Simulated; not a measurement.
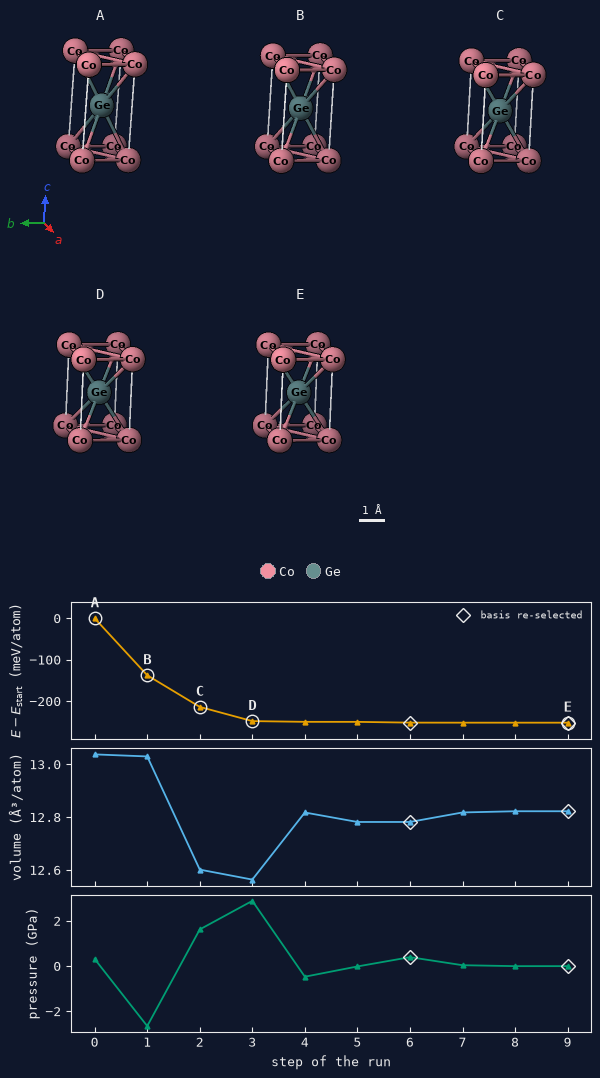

Frames of a relaxation of solid CoGe (built on the CuPt (L1_1) type), marked on the history of the run. Style: ball-and-stick. Shown: the reduced cell, slightly off an axis. Lengths and directions refer to the drawn axes.

Method: DFT PBE, scalar-relativistic, plane waves, PAW. Settings: plane-wave cutoff 420 eV; k-point mesh 18 × 18 × 18; occupations gaussian; smearing width 0.1 eV; collinear spin; cell and atoms relaxed; force threshold 0.01 eV/Å; at most 80 steps.

Q: What happens along the run?

A: No atom moves by more than 0.005 Å relative to the cell. The drawn cell changes as follows: a = b 2.642 → 2.834 Å (+7.3 %), c 4.576 → 4.033 Å (−11.9 %), α 73.2° → 69.4°, β 73.2° → 69.4°; the volume changes by −1.7 %. Among the contacts that change: Co–Co 2.642 → 2.834 Å, Ge–Ge 2.642 → 2.834 Å, Co–Ge 2.642 → 2.465 Å. The space group stays R-3m (No. 166). After 7 accepted moves (9 points after the start) the energy has fallen by 252 meV per atom. All forces vanish by symmetry, so only the cell relaxes. Pressure: 0.32 GPa at the start and 0.00 GPa at the end. At 2 points the geometry stayed and the basis and grid were re-selected for the new cell (energy shift of 1.8 meV per atom at most each time). The run took 12 min on 1 thread of Arm Neoverse V1, on a shared host, peak memory 0.78 GiB. Energy changes below include the shifts from bases selected anew. From step 0 to 1: energy −137 meV per atom. From step 1 to 2: volume −3.3 %, energy −76.3 meV per atom. From step 2 to 3: volume −0.3 %, energy −34.3 meV per atom. From step 3 to 9: volume +2.1 %, energy −3.8 meV per atom.

```csv
step,"E − E(0), meV/atom","pressure, GPa","volume, Å³/atom",note
0,0.00,0.32,13.038,
1,-137.30,-2.65,13.030,
2,-213.60,1.63,12.602,
3,-247.87,2.89,12.564,
4,-249.63,-0.47,12.818,
5,-249.71,-0.01,12.782,
6,-251.54,0.40,12.782,"same geometry, new basis"
7,-251.65,0.04,12.818,
8,-251.65,0.00,12.823,
9,-251.67,0.00,12.823,"same geometry, new basis"
```
